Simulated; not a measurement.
CdS

Input

```
crystal:
  lattice:
    - [-1.8584963904, 1.8584963904, 7.2693514711]
    - [1.8584963904, -1.8584963904, 7.2693514711]
    - [1.8584963904, 1.8584963904, -7.2693514711]
  atoms:
    - { symbol: Cd, position: [0.8292314406, 0.8292314406, 0.0] }
    - { symbol: Cd, position: [0.1707685594, 0.1707685594, 0.0] }
    - { symbol: S, position: [0.647047641, 0.647047641, 0.0] }
    - { symbol: S, position: [0.352952359, 0.352952359, 0.0] }
kpoints:
  mp_grid: { grid: [8, 8, 8] }
hamiltonian:
  xc: r2scan
  dispersion: rvv10
scf:
  occupations: { method: fermi_dirac, width: 0.03 }
relax:
  f_tol: 0.01
  cell: {}
  max_steps: 120
output:
  write_density: true
  write_potential: true
  elf: true
  volumetric_format: npy
```

Launched as:

```sh
dft run input.yaml --threads 2 --pin off --max-ram 2211MiB --backend cpu --events-out ev --progress --plain --runs-dir out
```

Below, planes, directions and counts refer to the conventional cell (a = 3.74 Å, b = 3.74 Å, c = 13.43 Å, α = 90.00°, β = 90.00°, γ = 90.00°).

The fields are those of the run's last geometry, not of the input's.

Space group I4/mmm; a cell that goes back to a database of computed crystals (as listed there, or changed since), not necessarily the ambient phase; started from the HgF-139 prototype, which need not be the ambient phase.

Computed with an electronic-structure code, DFT, r2SCAN+rVV10, plane waves, PAW.

In a PAW calculation such maps are meaningful between the atoms, not at the nuclei.

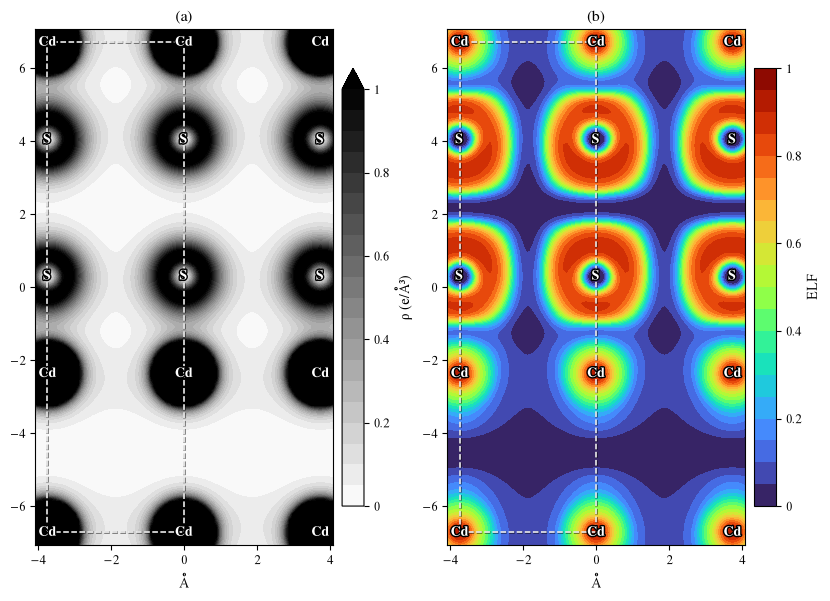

Figure 1. (a) valence pseudo-density; (b) electron localisation function on the (100) plane of the conventional cell.

Question: Interpret the plot.

Answer: The plane passes through Cd and S nuclei.
Cd–S (2.67 Å): ρ is about 0.33 e/Å³ halfway; the ELF peaks at about 0.85 in the valence shell of S, 0.8 Å from its nucleus, and drops to about 0.15 between the two atoms.
Between the atoms the lowest density in this plane is 0.01 e/Å³.
The features right at Cd lie inside the PAW spheres, where the map follows smoothed inner orbitals and isn't to be read closely.

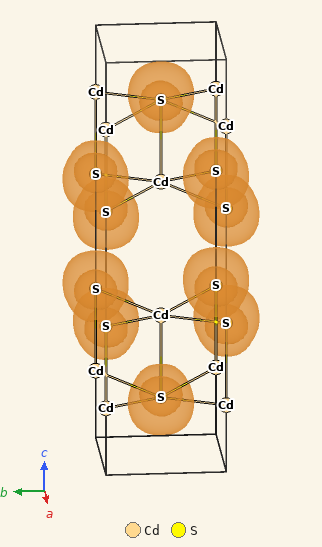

Figure 2. Isosurface of the ELF at 0.8 (orange), seen at an oblique angle. Core shells and regions of very low density are left out. Sticks mark near contacts.

Question: Identify the bonds, lone pairs and shells in this picture.

Answer: At this value the surface marks out four regions wrapped around S (the valence shell of each), counted in one cell of 8 atoms. Any copies at cell faces, edges or corners count once. Profiles from the grid: Cd–S (2.66 Å): the ELF peaks at about 0.85 in the valence shell of S, 0.8 Å from its nucleus, and drops to about 0.15 between the two atoms.

Question: Metal or insulator at this level of theory?

Answer: It is gapped, with a Kohn–Sham gap of 0.64 eV on the k-point mesh (the band edges may lie off the mesh, which would make the gap smaller).

Cost: the r2SCAN+rVV10 relaxation behind this (4 atoms in its input) took 2.7 min on 2 threads of Arm Neoverse V2, with a peak memory of 0.94 GiB. The host was shared, and the program was a development build.
